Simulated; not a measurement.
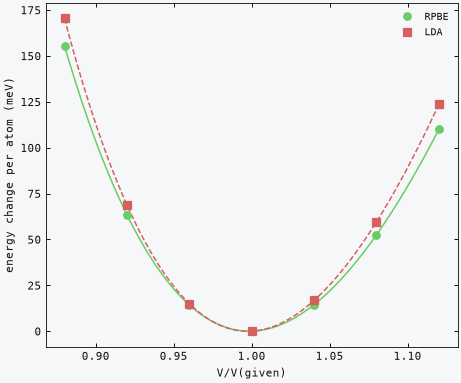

Energy change per atom against V/V(given), with one curve for each functional, for Ta (space group Pm-3m).

V(given) differs: RPBE 21.03 Å³/atom, LDA 19.33 Å³/atom.

The fitted equilibrium volumes, smallest first, are LDA 19.28, RPBE 21.00 Å³/atom. The fitted bulk moduli, smallest first, are RPBE 137, LDA 166 GPa.

Computed with an electronic-structure code: plane-wave DFT, scalar-relativistic PAW made under PBE with cores redone for the functional, no dispersion; the given relaxed cell is scaled uniformly, energy at zero smearing counts from the unscaled cell, pressure at the given Fermi-Dirac smearing is positive in compression. All runs: no spin polarisation.

| setting | value |
| --- | --- |
| wave cutoff | 420 eV |
| smearing width | 0.1 eV |
| k mesh | 13×13×13 |

Timing: 14 timed runs behind this took 0.59 to 1.3 s of wall time each (median 0.77 s), on 2 threads of Intel Xeon 6975P-C (Granite Rapids), where recorded. Some hosts were shared with other jobs. The program was a development build.
